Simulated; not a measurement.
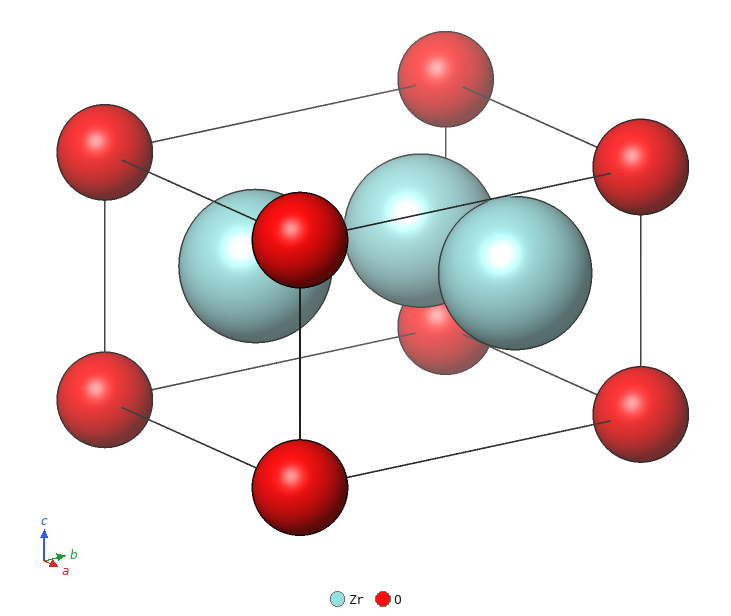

An orthographic spheres-only view of the structure, slightly off an axis. The conventional unit cell is drawn as a box. Cell: a = 6.14 Å, b = 6.14 Å, c = 2.84 Å, α = 90.00°, β = 90.00°, γ = 120.00°.

Source of the structure: a random cell made by a generator, so it need not be a real form of the compound. Earlier steps of the study may have refined or changed the cell and positions. It was run through an electronic-structure code as a DFT input.

### Characterise what is shown.

The solid is Zr$_{3}$O. The lattice is primitive hexagonal and the space group P-6m2 (No. 187). In the cell are 3 Zr, 1 O, which makes 1 formula unit.

Method used: DFT PBE, scalar-relativistic, plane waves, PAW. It ran with a cutoff energy of 420 eV, k-point mesh 12×12×16, Gaussian smearing of 0.1 eV, no spin polarisation.

### Metal or not?

A metal: bands cross the Fermi level.

### What are the atomic charges by Bader's partition?

Zr +0.48 e; O -1.45 e.

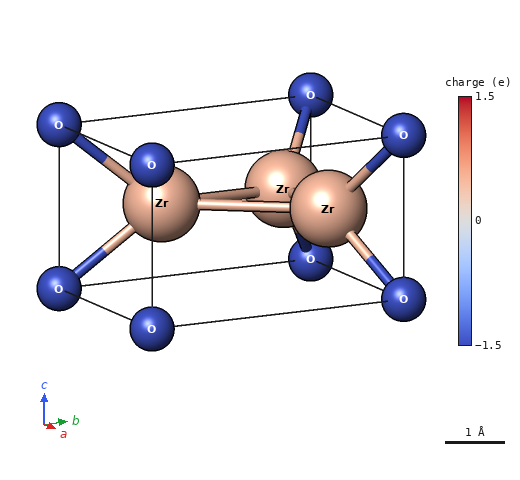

The atoms coloured by those charges. The run's cell of 4 atoms is drawn.

### Are forces and stress small enough to call this relaxed?

Yes. All forces vanish to within 0.01 eV/Å. The pressure is 0.0 GPa, close to zero.

The PBE single point behind this (4 atoms in its input) took 2.4 min of wall time on one thread of Arm Neoverse V2, with a peak memory of 0.78 GiB. Launch command: `dft run input.yaml --threads 1 --pin off --max-ram 2560MiB --backend cpu --events-out ev --progress --plain --runs-dir out`. The host was shared, so the time is rough. The program was a development build.
